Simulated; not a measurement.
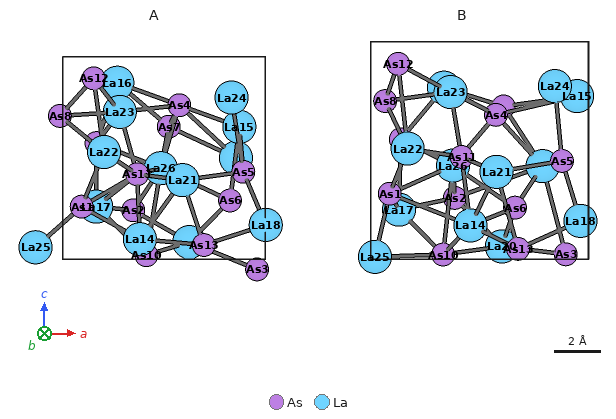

Two geometries of an amorphous cell of composition LaAs (coarse preliminary run), drawn at one scale. One is the start of a relaxation, the other its converged end. A ball-and-stick model of the cell of the calculation, seen along the b axis.

Theory: DFT PBEsol, scalar-relativistic, plane waves, PAW. Settings: plane-wave cutoff 420 eV; k-point mesh 1 × 1 × 1; occupations gaussian; smearing width 0.05 eV; no spin polarisation; cell relaxed at fixed shape; force threshold 0.05 eV/Å; at most 45 steps.

> Which geometry has the lower energy?

Structure A is the relaxed one. An As atom moves most relative to the cell: 1.77 Å along [3 2 1]. By element the largest moves are As 1.77 Å, La 1.55 Å. Cell: a = b = c 9.672 → 8.994 Å (−7.0 %). Volume −19.6 %. Near-neighbour distances that change, for instance: As–La 6.610 → 3.722 Å, As–La 2.972 → 5.706 Å, As–La 6.290 → 3.629 Å, As–La 5.793 → 3.336 Å. New near contacts form: As–La (4.48 → 2.91 Å), As–La (4.49 → 2.89 Å), As–La (4.63 → 3.05 Å), As–La (4.77 → 3.07 Å). Near contacts open: As–La (2.97 → 5.71 Å), As–La (3.26 → 5.12 Å), As–La (3.66 → 5.28 Å). Among the angles between lasting bonds that change: La–As–La 119.6° → 178.7°, La–As–La 142.9° → 84.9°, As–La–As 163.2° → 105.6°. Over 32 accepted moves (33 points after the start) the energy falls by 7.861 eV per cell of the calculation. Largest force component: 1.3 eV/Å at the start, 0.044 eV/Å at the end. The pressure goes from −3.77 to 0.01 GPa. The SCF was repeated once at an unchanged geometry on a basis and grid sized afresh for the cell, which shifted the energy by 8.9 meV per cell of the calculation at most.

Cost: the PBEsol cell relaxation behind this (26 atoms in its input) needed 2.4 min on 8 threads of Arm Neoverse V1, with a peak memory of 1.1 GiB. The command was `dft run input.yaml --threads 8 --pin off --max-ram 14336MiB --backend cpu --events-out ev --progress --plain --runs-dir out`. The host was shared, and the program was a development build.
